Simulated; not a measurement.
**Al₄₇ScN₄₈ (charge −1): single-point calculation (part 1 of 2)**

The run: single-point calculation of Al₄₇ScN₄₈ (defect cell, 96 atoms in the cell, total charge −1). Method and program: DFT, HSE06, PAW, plane waves (unnamed code).

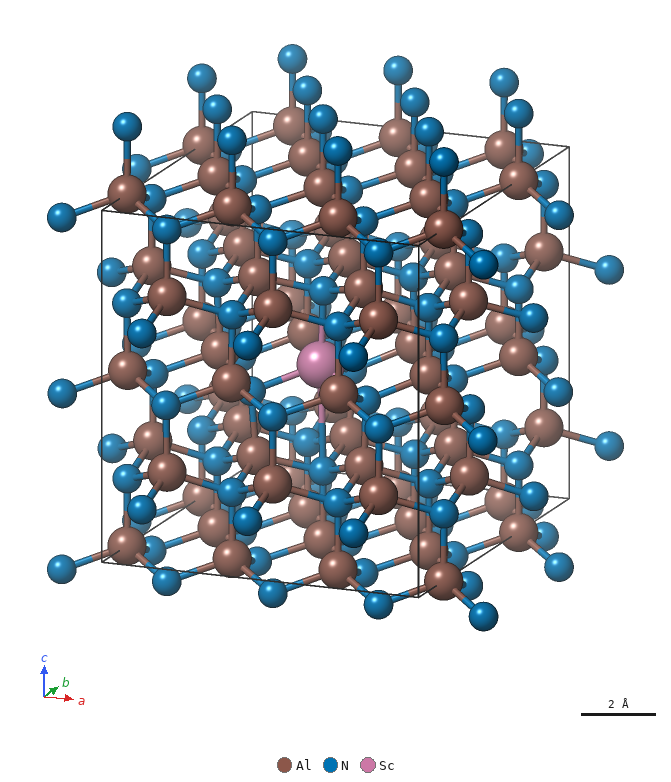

Figure 1. The structure (ball-and-stick view of the cell of the calculation, seen slightly off an axis; bonded neighbours outside the cell are drawn too).

Results in brief

- outcome: converged
- electrons treated: 393
- free energy: −45972.4099 eV
- Fermi energy: 11.875 eV
- net moment of the cell: 1.00 μB
- largest force (length of the vector): 0.329 eV/Å
- hardware: 7 threads of Arm Neoverse-V2, 28 GiB of memory available, shared host
- wall time: 19 min (CPU time 1.5 h)
- peak memory: 5.7 GiB

Remarks

The program warns: no lower state was ruled out. The k-point mesh may be coarse for a cell of this size, so the results may not be converged.

Input
```yaml
crystal:
  lattice:
    - [9.341448, 0.000000, 0.000000]
    - [0.000000, 10.786575, 0.000000]
    - [0.000000, 0.000000, 9.967057]
  atoms:
    - { symbol: Al, position: [0.166877, 0.082174, 0.249718] }
    - { symbol: Al, position: [0.166290, 0.083318, 0.748367] }
    - { symbol: Al, position: [0.001780, 0.334317, 0.251554] }
    - { symbol: Al, position: [0.999412, 0.332837, 0.749303] }
    - { symbol: Al, position: [0.500217, 0.082395, 0.249440] }
    - { symbol: Al, position: [0.500563, 0.083361, 0.747924] }
    - { symbol: Al, position: [0.330281, 0.329950, 0.243392] }
    - { symbol: Al, position: [0.333241, 0.333935, 0.751209] }
    - { symbol: Al, position: [0.165931, 0.583672, 0.246908] }
    - { symbol: Al, position: [0.167049, 0.582981, 0.748643] }
    - { symbol: Al, position: [0.000024, 0.832653, 0.248808] }
    - { symbol: Al, position: [0.000424, 0.832580, 0.748724] }
    - { symbol: Al, position: [0.834376, 0.083264, 0.249924] }
    - { symbol: Al, position: [0.834272, 0.082760, 0.748988] }
    - { symbol: Al, position: [0.669649, 0.331716, 0.248739] }
    - { symbol: Al, position: [0.668372, 0.332191, 0.751771] }
    - { symbol: Al, position: [0.501271, 0.587584, 0.243033] }
    - { symbol: Al, position: [0.498731, 0.583058, 0.750935] }
    - { symbol: Al, position: [0.333020, 0.831999, 0.250718] }
    - { symbol: Al, position: [0.333271, 0.834567, 0.749289] }
    - { symbol: Al, position: [0.833570, 0.583387, 0.248963] }
    - { symbol: Al, position: [0.833148, 0.582610, 0.747431] }
    - { symbol: Al, position: [0.667915, 0.833605, 0.249074] }
    - { symbol: Al, position: [0.666566, 0.833441, 0.748201] }
    - { symbol: Al, position: [0.001648, 0.168294, 0.498363] }
    - { symbol: Al, position: [0.000309, 0.166663, 0.999906] }
    - { symbol: Al, position: [0.331332, 0.162343, 0.497764] }
    - { symbol: Al, position: [0.333463, 0.164736, 0.997592] }
    - { symbol: Al, position: [0.174586, 0.419846, 0.501526] }
    - { symbol: Al, position: [0.165739, 0.416631, 0.997406] }
    - { symbol: Al, position: [0.999333, 0.666172, 0.497657] }
    - { symbol: Al, position: [0.999634, 0.666346, 0.997843] }
    - { symbol: Al, position: [0.669420, 0.165042, 0.498833] }
    - { symbol: Al, position: [0.667420, 0.165413, 0.999427] }
    - { symbol: Al, position: [0.500773, 0.416261, 0.998375] }
    - { symbol: Al, position: [0.333113, 0.660672, 0.501372] }
    - { symbol: Al, position: [0.332540, 0.667688, 0.997227] }
    - { symbol: Al, position: [0.166054, 0.914276, 0.499182] }
    - { symbol: Al, position: [0.166644, 0.916493, 0.999257] }
    - { symbol: Al, position: [0.836230, 0.415245, 0.498815] }
    - { symbol: Al, position: [0.834520, 0.416510, 0.999822] }
    - { symbol: Al, position: [0.668841, 0.670448, 0.497544] }
    - { symbol: Al, position: [0.668351, 0.667363, 0.997255] }
    - { symbol: Al, position: [0.499590, 0.914832, 0.498268] }
    - { symbol: Al, position: [0.500347, 0.916494, 0.999431] }
    - { symbol: Al, position: [0.835546, 0.917501, 0.499362] }
    - { symbol: Al, position: [0.833931, 0.916443, 0.998700] }
    - { symbol: N, position: [0.000873, 0.167100, 0.190900] }
    - { symbol: N, position: [0.000075, 0.166423, 0.689719] }
    - { symbol: N, position: [0.333586, 0.162797, 0.186741] }
    - { symbol: N, position: [0.333288, 0.166540, 0.689828] }
    - { symbol: N, position: [0.165808, 0.417391, 0.186795] }
    - { symbol: N, position: [0.165290, 0.415861, 0.693965] }
    - { symbol: N, position: [0.999053, 0.666970, 0.187763] }
    - { symbol: N, position: [0.999982, 0.666345, 0.689033] }
    - { symbol: N, position: [0.667003, 0.164675, 0.189441] }
    - { symbol: N, position: [0.667882, 0.165757, 0.690527] }
    - { symbol: N, position: [0.500423, 0.416549, 0.192684] }
    - { symbol: N, position: [0.502251, 0.415335, 0.705009] }
    - { symbol: N, position: [0.331715, 0.667413, 0.186566] }
    - { symbol: N, position: [0.332887, 0.668765, 0.693860] }
    - { symbol: N, position: [0.166535, 0.915852, 0.189870] }
    - { symbol: N, position: [0.166134, 0.916702, 0.690181] }
    - { symbol: N, position: [0.835078, 0.417163, 0.189820] }
    - { symbol: N, position: [0.833408, 0.416112, 0.690328] }
    - { symbol: N, position: [0.670011, 0.668381, 0.186340] }
    - { symbol: N, position: [0.666133, 0.666751, 0.689510] }
    - { symbol: N, position: [0.500229, 0.915522, 0.190458] }
    - { symbol: N, position: [0.500203, 0.916725, 0.689396] }
    - { symbol: N, position: [0.834265, 0.917044, 0.189260] }
    - { symbol: N, position: [0.834017, 0.916193, 0.690314] }
    - { symbol: N, position: [0.164931, 0.079353, 0.440187] }
    - { symbol: N, position: [0.165959, 0.082713, 0.939233] }
    - { symbol: N, position: [0.004274, 0.335418, 0.441907] }
    - { symbol: N, position: [0.999448, 0.332294, 0.940078] }
    - { symbol: N, position: [0.500897, 0.081807, 0.440355] }
    - { symbol: N, position: [0.500856, 0.082667, 0.938872] }
    - { symbol: N, position: [0.319149, 0.320163, 0.428855] }
    - { symbol: N, position: [0.332805, 0.332002, 0.942846] }
    - { symbol: N, position: [0.162907, 0.585501, 0.435755] }
    - { symbol: N, position: [0.166253, 0.583523, 0.939199] }
    - { symbol: N, position: [0.999355, 0.832403, 0.439551] }
    - { symbol: N, position: [0.000267, 0.833031, 0.939404] }
    - { symbol: N, position: [0.836355, 0.082259, 0.440207] }
    - { symbol: N, position: [0.834314, 0.082799, 0.939948] }
    - { symbol: N, position: [0.679556, 0.326360, 0.436370] }
    - { symbol: N, position: [0.668766, 0.331979, 0.943433] }
    - { symbol: N, position: [0.504328, 0.601916, 0.428480] }
    - { symbol: N, position: [0.500504, 0.584437, 0.942591] }
    - { symbol: N, position: [0.331949, 0.831967, 0.441414] }
    - { symbol: N, position: [0.333544, 0.834872, 0.940077] }
    - { symbol: N, position: [0.832928, 0.583091, 0.440018] }
    - { symbol: N, position: [0.833730, 0.582678, 0.938114] }
    - { symbol: N, position: [0.669717, 0.836705, 0.439737] }
    - { symbol: N, position: [0.667091, 0.834021, 0.938899] }
    - { symbol: Sc, position: [0.490831, 0.422001, 0.492745], spin: 1 }
  symmetry: { detect: false }
kpoints:
  mp_grid: { grid: [1, 1, 1], shift: [0.25, 0.25, 0.25] }
hamiltonian:
  xc: hse06
total_charge: -1
magnetization:
  spin_polarized: true
scf:
  occupations: { method: fermi_dirac, width: 0.01 }
output:
  forces: true
  eigenvalues: true
  populations: true
  charged_corrections: { epsilon: 8.5 }
  eigenstates: { kpoints: [[0.25, 0.25, 0.25]], e_range: [-6.0, 6.0], localisation: true }
```

Launch command:
```bash
dft run in.yaml --threads 7 --pin off --max-ram 26600MiB --runs-dir r --events-out ev --progress --plain
```

The program's output
```
Pseudopotentials: kind: paw
Functional definition: HSE06
  parameter a = 0.25
  parameter omega = 0.11/bohr
  exchange = pbe_x - a*pbe_x_sr(omega) + a*exact_x_sr(omega)
  correlation = pbe_c
Crystal: 96 atoms, lattice volume = 1004.303 Å³
Basis set: ecut = 420 eV, 19611 PW (Γ), exchange–correlation on 128×150×144 points (8 copies of the dense FFT grid, shifted against one another)
Bands: 293, of which v1, the nominal top of the filled ones, is band 197 counted from 1 (196 counted from 0)
Symmetry: 1 space group operations
k-points: 1
Non-local potential: Al, projectors of the file, l = 0: 2, l = 1: 2, l = 2: 1
Non-local potential: N, projectors of the file, l = 0: 2, l = 1: 2, l = 2: 1
Non-local potential: Sc, projectors of the file, l = 0: 3, l = 1: 2, l = 2: 3, l = 3: 1
PAW form: soft (Blöchl's): semilocal exchange-correlation on the pseudo side does not see the compensation charge
PAW frozen core: Al, regenerated for the run's functional, and the local potential with it (the file was generated under x = pbe(κ = 0.804, μ = 0.2195149727645171), c = pbe(β = 0.06672455060314922))
PAW frozen core: N, regenerated for the run's functional, and the local potential with it (the file was generated under x = pbe(κ = 0.804, μ = 0.2195149727645171), c = pbe(β = 0.06672455060314922))
PAW frozen core: Sc, regenerated for the run's functional, and the local potential with it (the file was generated under x = pbe(κ = 0.804, μ = 0.2195149727645171), c = pbe(β = 0.06672455060314922))
PAW one-centre angular grid: Al, 110 points (default); XC on 64 Gauss nodes
PAW one-centre angular grid: N, 110 points (default); XC on 64 Gauss nodes
PAW one-centre angular grid: Sc, 590 points (default); XC on 64 Gauss nodes
Initial density: superposition of atomic densities (chi_scale 0.1, normalization cell, long waves kept (reshape's long-wave potential 0.31 eV rms))
Starting moments: Σ|m| = 1 μB on 1 of 96 sites
Initial wavefunctions: pseudopotential atomic-orbital guess
Functional: x = pbe(κ = 0.804, μ = 0.2195149727645171), c = pbe(β = 0.06672455060314922), warm-up for x = pbe(κ = 0.804, μ = 0.2195149727645171) + 0.25 (exact − pbe) at short range (hse, ω = 0.20786987370883472 Å⁻¹), c = pbe(β = 0.06672455060314922); HSE06 as pw.x's `hse` composes it (authors' and Libxc's form: `xc: wpbeh`)
iter 1 solved again at ethr=6.03e-2 eV; its pass at ethr=1.00e-1 eV (dr2=2.37e2 eV) is discarded
SCF iter   1: F=—  HF=-46018.811440 eV  |F-HF|=—  |Δ(HF+E_count)|=         —  Δρ=6.81e-2 (↑6.80e-2 ↓6.81e-2)  dr2=2.37e2  dr2_m=1.27e-1  M=1.000 μB ∫|m|=1.095 μB  β_m=0.30  ethr=6.03e-2  ⟨swp⟩=2.0  Hψ=3315  notcnv=0
preconditioner: auto → none  [insulator: Δε(μ)=0.035 eV  Ē_g=13.912 eV  σ=0.010 eV  W_gap=0.71  n_scr=224 (ndim 8)  ℏωp=23.0 eV  f_vac=0.000  D(μ)=24.82/eV (n_scr^D=162)]
iter 2 solved again at ethr=5.94e-3 eV; its pass at ethr=6.03e-2 eV (dr2=2.33e1 eV) is discarded
SCF iter   2: F=—  HF=-45953.687498 eV  |F-HF|=—  |Δ(HF+E_count)|=    6.51e1  Δρ=2.47e-2 (↑2.47e-2 ↓2.27e-2)  dr2=2.07e1  dr2_m=4.43e-1  M=0.995 μB ∫|m|=1.026 μB  β_m=0.30  ethr=5.94e-3  ⟨swp⟩=8.0  Hψ=2949  notcnv=0
eigensolver tolerance schedule: the retry pair's looser diagonalisation over-reported the residual by 0.13 of it (diagonalisation noise at 0.14 of the residual, at the tolerance the schedule requests for it); recorded, not acted on — ethr = c·dr2/N_el stays at c = 1.0e-1
SCF iter   3: F=—  HF=-45950.368961 eV  |F-HF|=—  |Δ(HF+E_count)|=    3.32e0  Δρ=1.64e-2 (↑1.57e-2 ↓1.64e-2)  dr2=5.09e0  dr2_m=1.32e-1  M=1.000 μB ∫|m|=1.233 μB  β_m=0.30  ethr=5.26e-3  ⟨swp⟩=4.5  Hψ=1444  notcnv=0
SCF iter   4: F=—  HF=-45950.087030 eV  |F-HF|=—  |Δ(HF+E_count)|=   2.82e-1  Δρ=1.11e-2 (↑1.11e-2 ↓1.04e-2)  dr2=2.04e0  dr2_m=1.21e-1  M=1.000 μB ∫|m|=1.092 μB  β_m=0.30  ethr=1.29e-3  ⟨swp⟩=8.0  Hψ=1354  notcnv=0  defer=2
SCF iter   5: F=—  HF=-45949.969508 eV  |F-HF|=—  |Δ(HF+E_count)|=   1.18e-1  Δρ=2.54e-3 (↑2.45e-3 ↓2.54e-3)  dr2=2.80e-2  dr2_m=5.11e-2  M=1.000 μB ∫|m|=1.071 μB  β_m=0.30  ethr=5.18e-4  ⟨swp⟩=13.0  Hψ=1375  notcnv=0  defer=12
SCF iter   6: F=—  HF=-45950.001661 eV  |F-HF|=—  |Δ(HF+E_count)|=   3.22e-2  Δρ=1.82e-3 (↑1.79e-3 ↓1.82e-3)  dr2=3.72e-3  dr2_m=2.81e-2  M=1.000 μB ∫|m|=1.050 μB  β_m=0.30  ethr=7.12e-6  ⟨swp⟩=10.5  Hψ=2159  notcnv=0  defer=23
SCF iter   7: F=—  HF=-45950.018872 eV  |F-HF|=—  |Δ(HF+E_count)|=   1.72e-2  Δρ=1.35e-3 (↑1.35e-3 ↓1.30e-3)  dr2=1.14e-3  dr2_m=1.55e-2  M=1.000 μB ∫|m|=1.051 μB  β_m=0.30  ethr=9.47e-7  ⟨swp⟩=6.5  Hψ=1664  notcnv=0  defer=21
Mixer restart at iter 7: flushing history
spin-set hold released at iteration 7 (site moments contracting): the magnetisation degrees of freedom join the quasi-Newton model from the next iteration; the mixer history was flushed
SCF iter   8: F=—  HF=-45950.028613 eV  |F-HF|=—  |Δ(HF+E_count)|=   9.74e-3  Δρ=1.00e-3 (↑1.00e-3 ↓9.49e-4)  dr2=5.67e-4  dr2_m=8.43e-3  M=1.000 μB ∫|m|=1.051 μB  β_m=0.65  ethr=2.89e-7  ⟨swp⟩=6.5  Hψ=1340  notcnv=0  defer=16
SCF iter   9: F=—  HF=-45950.042573 eV  |F-HF|=—  |Δ(HF+E_count)|=   1.40e-2  Δρ=2.05e-4 (↑2.05e-4 ↓1.92e-4)  dr2=3.48e-3  dr2_m=4.30e-5  M=1.000 μB ∫|m|=1.056 μB  β_m=0.48  ethr=1.44e-7  ⟨swp⟩=7.0  Hψ=2195  notcnv=0  defer=12
SCF iter  10: F=—  HF=-45950.041863 eV  |F-HF|=—  |Δ(HF+E_count)|=   7.10e-4  Δρ=7.20e-5 (↑7.20e-5 ↓4.82e-5)  dr2=6.52e-5  dr2_m=2.46e-5  M=1.000 μB ∫|m|=1.056 μB  β_m=0.53  ethr=1.44e-7  ⟨swp⟩=6.0  Hψ=1670  notcnv=0  defer=7
SCF iter  11: F=-45950.041907 eV  HF=-45950.041919 eV  |F-HF|=1.21e-5  |Δ(HF+E_count)|=   5.56e-5  Δρ=4.58e-5 (↑4.58e-5 ↓3.07e-5)  dr2=4.00e-5  dr2_m=8.01e-6  M=1.000 μB ∫|m|=1.056 μB  ethr=1.66e-8  ⟨swp⟩=5.5  Hψ=1192  notcnv=0  defer=2
SCF 1 stopped early in 11 iterations: F = -45950.041907 eV  dr2 = 4.00e-5
  greatest PAW one-centre occupation: 0.998 electrons in one spin orbital (limit 2), on the Sc atom at site 95 (counted from 0), in its partial waves of l = 0
Initial density: handed on by an earlier stage of this run
Starting moments: Σ|m| = 1 μB on 1 of 96 sites; this step starts from the density that it was given
Initial wavefunctions: those handed on with the density
Functional: x = pbe(κ = 0.804, μ = 0.2195149727645171) + 0.25 (exact − pbe) at short range (hse, ω = 0.20786987370883472 Å⁻¹), c = pbe(β = 0.06672455060314922); HSE06 as pw.x's `hse` composes it (authors' and Libxc's form: `xc: wpbeh`)
Exchange kernel: α = 0.2500, screened, ω = 0.2079 Å⁻¹, Wigner–Seitz truncation, v(0) = 904.2111 eV·Å³, q-mesh 1×1×1, nearest image of the exchange supercell L = 9.34 Å, pair-density grid 45×54×48, without the augmentation charges, whose exchange is taken in its separable form (sized by the pseudopotential files, 64×75×72 at the most)
Frozen-core exchange: fock
SCF iter   1: F=—  HF=-45972.383994 eV  |F-HF|=—  |Δ(HF+E_count)|=         —  Δρ=3.39e-3 (↑3.39e-3 ↓3.27e-3)  dr2=2.89e-1  dr2_m=9.08e-4  M=1.000 μB ∫|m|=1.074 μB  β_m=0.30  ethr=1.02e-7  ⟨swp⟩=20.0  Hψ=4479  notcnv=7
preconditioner: auto → none  [insulator: Δε(μ)=1.401 eV  Ē_g=15.005 eV  σ=0.010 eV  W_gap=1.00  n_scr=224 (ndim 8)  ℏωp=23.0 eV  f_vac=0.000  D(μ)=0.00/eV (n_scr^D=0)]
SCF iter   2: F=—  HF=-45972.454929 eV  |F-HF|=—  |Δ(HF+E_count)|=   7.09e-2  Δρ=2.44e-3 (↑2.44e-3 ↓2.39e-3)  dr2=1.15e-1  dr2_m=6.41e-4  M=1.000 μB ∫|m|=1.069 μB  β_m=0.46  ethr=1.02e-7  ⟨swp⟩=7.0  Hψ=2568  notcnv=0
SCF iter   3: F=—  HF=-45972.414289 eV  |F-HF|=—  |Δ(HF+E_count)|=   4.06e-2  Δρ=8.49e-4 (↑8.49e-4 ↓7.60e-4)  dr2=1.31e-2  dr2_m=2.94e-4  M=1.000 μB ∫|m|=1.069 μB  β_m=0.55  ethr=1.02e-7  ⟨swp⟩=6.5  Hψ=2366  notcnv=0
SCF iter   4: F=—  HF=-45972.412216 eV  |F-HF|=—  |Δ(HF+E_count)|=   2.07e-3  Δρ=2.97e-4 (↑2.89e-4 ↓2.97e-4)  dr2=5.00e-3  dr2_m=1.33e-5  M=1.000 μB ∫|m|=1.068 μB  β_m=0.49  ethr=1.02e-7  ⟨swp⟩=5.0  Hψ=2254  notcnv=0
SCF iter   5: F=—  HF=-45972.410475 eV  |F-HF|=—  |Δ(HF+E_count)|=   1.74e-3  Δρ=6.34e-5 (↑4.86e-5 ↓6.34e-5)  dr2=1.62e-4  dr2_m=6.00e-6  M=1.000 μB ∫|m|=1.068 μB  β_m=0.54  ethr=1.02e-7  ⟨swp⟩=5.0  Hψ=1743  notcnv=0
SCF iter   6: F=-45972.410419 eV  HF=-45972.410457 eV  |F-HF|=3.79e-5  |Δ(HF+E_count)|=   1.87e-5  Δρ=3.85e-5 (↑3.85e-5 ↓2.31e-5)  dr2=4.75e-5  dr2_m=2.72e-6  M=1.000 μB ∫|m|=1.068 μB  ethr=3.92e-8  ⟨swp⟩=6.0  Hψ=1277  notcnv=0  defer=7
SCF 2 stopped early in 6 iterations: F = -45972.410419 eV  dr2 = 4.75e-5
  Residual-converged pass: ⟨swp⟩=3.5  Hψ=1373  notcnv=0  max |occ|·‖R‖ = 5.3e-6 eV (tolerance 6.7e-6 eV)  dr2=4.84e-5  dr2_m=2.73e-6  dr2_onsite=2.83e-6  max |Δocc| = 0.0e0
hybrid outer 1: dexx = +1.513e-1 eV, tail = 1.82e-4 eV
SCF iter   1: F=—  HF=-45972.409875 eV  |F-HF|=—  |Δ(HF+E_count)|=         —  Δρ=2.10e-5 (↑2.10e-5 ↓1.32e-5)  dr2=1.29e-5  dr2_m=7.80e-7  M=1.000 μB ∫|m|=1.068 μB  β_m=0.30  ethr=2.32e-7  ⟨swp⟩=14.5  Hψ=1516  notcnv=0
preconditioner: auto → none  [insulator: Δε(μ)=1.552 eV  Ē_g=15.002 eV  σ=0.010 eV  W_gap=1.00  n_scr=224 (ndim 8)  ℏωp=23.0 eV  f_vac=0.000  D(μ)=0.00/eV (n_scr^D=0)]
SCF iter   2: F=—  HF=-45972.409876 eV  |F-HF|=—  |Δ(HF+E_count)|=   8.97e-7  Δρ=9.95e-6 (↑9.01e-6 ↓9.95e-6)  dr2=1.68e-6  dr2_m=2.17e-7  M=1.000 μB ∫|m|=1.068 μB  β_m=0.32  ethr=3.21e-9  ⟨swp⟩=6.5  Hψ=1364  notcnv=0  defer=10
SCF iter   3: F=—  HF=-45972.409877 eV  |F-HF|=—  |Δ(HF+E_count)|=   9.22e-7  Δρ=7.54e-6 (↑6.02e-6 ↓7.54e-6)  dr2=7.85e-7  dr2_m=8.67e-8  M=1.000 μB ∫|m|=1.068 μB  β_m=0.48  ethr=3.80e-10  ⟨swp⟩=7.0  Hψ=1246  notcnv=0  defer=18
SCF iter   4: F=—  HF=-45972.409877 eV  |F-HF|=—  |Δ(HF+E_count)|=   1.30e-7  Δρ=3.59e-6 (↑3.59e-6 ↓2.76e-6)  dr2=1.98e-7  dr2_m=2.78e-8  M=1.000 μB ∫|m|=1.068 μB  β_m=0.53  ethr=1.96e-10  ⟨swp⟩=6.5  Hψ=1280  notcnv=0  defer=19
SCF iter   5: F=—  HF=-45972.409877 eV  |F-HF|=—  |Δ(HF+E_count)|=   2.76e-8  Δρ=1.52e-6 (↑1.52e-6 ↓6.83e-7)  dr2=5.65e-8  dr2_m=5.52e-9  M=1.000 μB ∫|m|=1.068 μB  β_m=0.55  ethr=4.83e-11  ⟨swp⟩=6.5  Hψ=1370  notcnv=0  defer=25
SCF iter   6: F=—  HF=-45972.409877 eV  |F-HF|=—  |Δ(HF+E_count)|=   7.35e-9  Δρ=4.13e-7 (↑4.13e-7 ↓3.43e-7)  dr2=2.34e-9  dr2_m=8.66e-10  M=1.000 μB ∫|m|=1.068 μB  β_m=0.60  ethr=1.37e-11  ⟨swp⟩=6.5  Hψ=1262  notcnv=0  defer=24
SCF iter   7: F=—  HF=-45972.409877 eV  |F-HF|=—  |Δ(HF+E_count)|=  3.71e-10  Δρ=1.82e-7 (↑1.82e-7 ↓1.77e-7)  dr2=5.17e-10  dr2_m=2.04e-10  M=1.000 μB ∫|m|=1.068 μB  β_m=0.68  ethr=2.99e-12 (applied; sched 1.00e-12)  ⟨swp⟩=9.5  Hψ=1032  notcnv=0
SCF iter   8: F=-45972.409877 eV  HF=-45972.409877 eV  |F-HF|=1.82e-10  |Δ(HF+E_count)|=  1.82e-10  Δρ=8.27e-8 (↑8.27e-8 ↓7.33e-8)  dr2=2.16e-10  dr2_m=3.62e-11  M=1.000 μB ∫|m|=1.068 μB  ethr=2.91e-12 (applied; sched 1.00e-12)  ⟨swp⟩=8.5  Hψ=1008  notcnv=0
SCF 3 converged in 8 iterations: F = -45972.409877 eV  dr2 = 2.16e-10
  Residual-converged pass: ⟨swp⟩=3.0  Hψ=1154  notcnv=0  max |occ|·‖R‖ = 2.2e-7 eV (tolerance 2.7e-7 eV)  dr2=2.62e-10  dr2_m=4.49e-11  dr2_onsite=1.60e-11  max |Δocc| = 0.0e0
```
